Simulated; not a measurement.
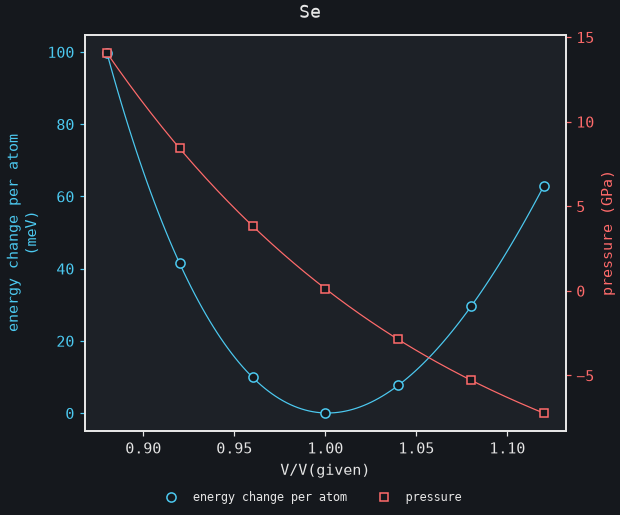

Figure. Energy change per atom and pressure against V/V(given) for Se, space group P6_3/mmc (No. 194).

V(given) is 21.03 Å³/atom.

A third-order Birch–Murnaghan fit gives V0 = 21.05 Å³/atom, B0 = 82.7 GPa and B′ = 4.3. The energy change per atom is 99.73 meV at V/V(given) 0.88 and 62.83 meV at 1.12; the lowest computed point is at V/V(given) 1.00 (0.00 meV). The pressure falls from 14.07 GPa at V/V(given) 0.88 to −7.23 GPa at 1.12, and changes sign near 1.00.

Computed with an electronic-structure code: plane-wave DFT, scalar-relativistic PAW made under PBE with cores redone for the functional, no dispersion; the given relaxed cell is scaled uniformly, energy at zero smearing counts from the unscaled cell, pressure at the given Fermi-Dirac smearing is positive in compression. Level: LDA, no spin polarisation.

- wave cutoff: 420 eV
- smearing width: 0.1 eV
- k mesh: 11×11×5

Cell as given: a = 3.667 Å, b = 3.667 Å, c = 7.221 Å, α = 90.00°, β = 90.00°, γ = 120.00°; 4 atoms.

Time and hardware: 7 timed runs behind this (inputs of 4 atoms) needed 2.5 to 5.2 s of wall time each (median 3.8 s), on 2 threads (processor not recorded). The program was a development build.
